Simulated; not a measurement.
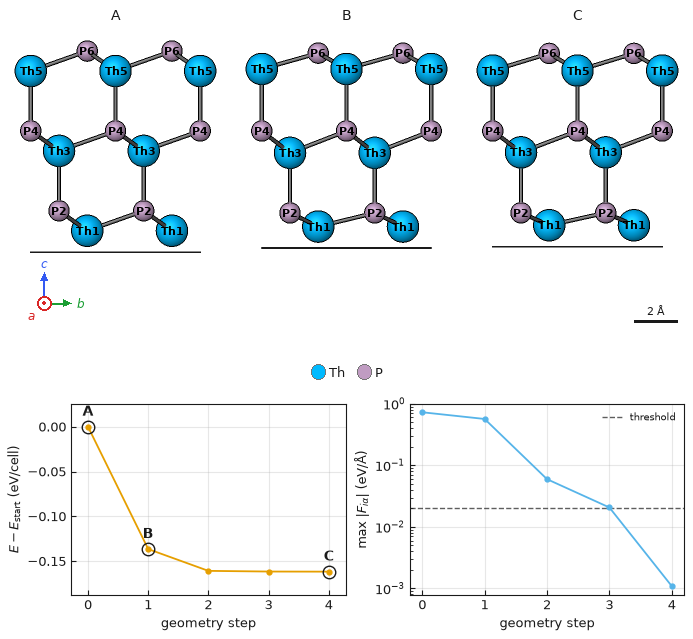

Frames of a relaxation of a slab of composition ThP (cut from the F-43m phase), marked on the history of the run. The picture is a ball-and-stick view of the 1 × 2 repeat of the cell, outlined in the plane, without the vacuum, seen along the a axis.

The slab is the (1 1 1) face of ThP.

The calculation used DFT PBE, scalar-relativistic, plane waves, PAW.

The input:
```yaml
crystal:
  lattice:
    - [4.5535278396, 0.0, 0.0]
    - [-2.2767639198, 3.9434707859, 0.0]
    - [0.0, 0.0, 23.3653648024]
  atoms:
    - { symbol: Th, position: [0.3333333333, 0.6666666667, 0.3209879265] }
    - { symbol: P, position: [0.6666666667, 0.3333333333, 0.3607683873] }
    - { symbol: Th, position: [0.6666666667, 0.3333333333, 0.4801097696] }
    - { symbol: P, position: [0.0, 0.0, 0.5198902304] }
    - { symbol: Th, position: [0.0, 0.0, 0.6392316127] }
    - { symbol: P, position: [0.3333333333, 0.6666666667, 0.6790120735] }
basis:
  ecutwfc: 420
kpoints:
  mp_grid: { grid: [9, 9, 1] }
hamiltonian:
  xc: pbe
scf:
  occupations: { method: gaussian, width: 0.1 }
output:
  forces: true
  eigenvalues: true
relax:
  adjacent_minimum: "off"
  f_tol: 0.02
  max_steps: 60
efield:
  axis: 3
  dipole_correction: true
  ramp_width: 0.04
```

Command:
```bash
dft run input.yaml --threads 2 --pin off --max-ram 5632MiB --backend cpu --events-out ev --progress --plain --runs-dir out
```

What happens along the run?

Answer. The energy falls by 0.162 eV per cell of the calculation in 4 geometry steps. Largest force component: 0.73 eV/Å at the start, 0.0011 eV/Å at the end. The largest move relative to the layer's centre is that of Th1, 0.26 Å along the normal (+c). By element the largest moves are Th 0.26 Å, P 0.11 Å. The cell doesn't change. Near-neighbour distances that change, for instance: Th1–P2 2.788 → 2.692 Å, Th5–P6 2.788 → 2.748 Å, P2–Th3 2.788 → 2.813 Å. Bond angles that change, for instance: Th1–P2–Th3 109.5° → 102.4°, Th1–P2–Th1 109.5° → 115.5°, P2–Th1–P2 109.5° → 115.5°. From step 0 to 1: Th1 moves most (0.19 Å), energy −0.136 eV per cell of the calculation. From step 1 to 4: Th5 moves most (0.07 Å), energy −25.2 meV per cell of the calculation.

| step | E − E(0), meV/atom | largest force component, eV/Å |
| --- | --- | --- |
| 0 | 0.00 | 0.7273 |
| 1 | -22.75 | 0.5658 |
| 2 | -26.80 | 0.0596 |
| 3 | -26.92 | 0.0207 |
| 4 | -26.94 | 0.0011 |

Timing: the PBE relaxation behind this (6 atoms in its input) took 64 s of wall time on 2 threads of Arm Neoverse V1, with a peak memory of 0.62 GiB. The host was shared with other jobs. The program was a development build.
